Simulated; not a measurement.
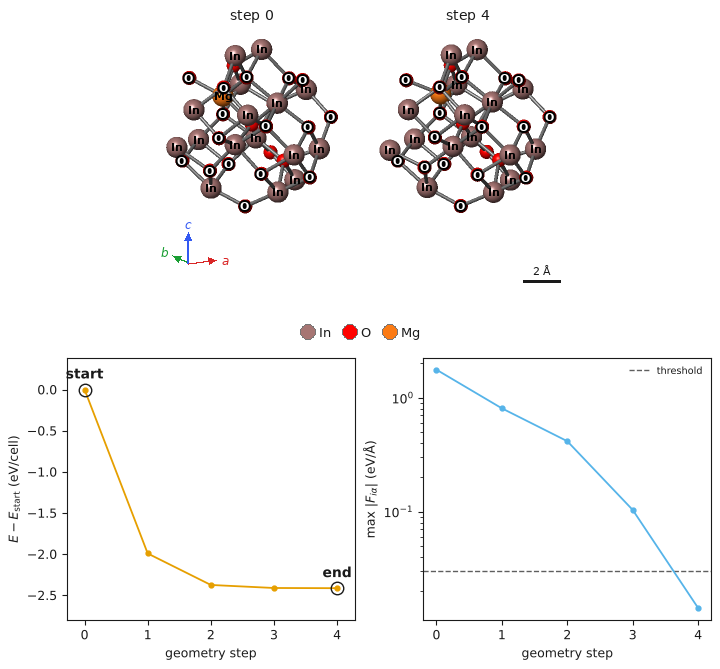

First and last geometry of a relaxation of a defect cell of composition In₃₁O₄₇Mg (cell charge +2), with the history of the run. The picture is a ball-and-stick view of the atoms within 5.0 Å of the atom that moves most (axes of the cell of the calculation (origin shifted)), seen slightly off an axis.

The calculation used an electronic-structure code, DFT, PBEsol, PAW, plane waves. Set-up: plane-wave cutoff 420 eV; k-point mesh 1 × 1 × 1; mesh shifted by (0.25, 0.25, 0.25); collinear spin; atoms relaxed in a fixed cell; force threshold 0.03 eV/Å; at most 80 steps.

### What do the curves and the structures tell?

It converged. Over 4 geometry steps the energy falls by 2.415 eV per cell of the calculation. Largest force component: 1.8 eV/Å at the start, 0.014 eV/Å at the end. The largest moves, 0.30 Å, are those of O and Mg atoms. By element the largest moves are O 0.30 Å, Mg 0.30 Å, In 0.24 Å. The lattice vectors keep their values. Some distances before and after: Mg–O 2.259 → 2.026 Å, Mg–O 2.310 → 2.111 Å, Mg–O 2.247 → 2.098 Å, In–O 2.088 → 2.223 Å. Bond angles that change, for instance: In–O–Mg 97.5° → 121.0°, In–O–In 98.6° → 117.8°, O–Mg–O 163.9° → 145.0°. Cost: 8.8 s on 1 × NVIDIA GB200 with 8 threads of Arm Neoverse-V2, peak memory 2 GiB.

| step | E − E(0), meV/atom | largest force component, eV/Å |
| --- | --- | --- |
| 0 | 0.00 | 1.7626 |
| 1 | -25.22 | 0.8066 |
| 2 | -30.07 | 0.4148 |
| 3 | -30.53 | 0.1033 |
| 4 | -30.56 | 0.0142 |

Limits of the set-up: the cell is charged, on a uniform background, and energies carry no finite-size correction.
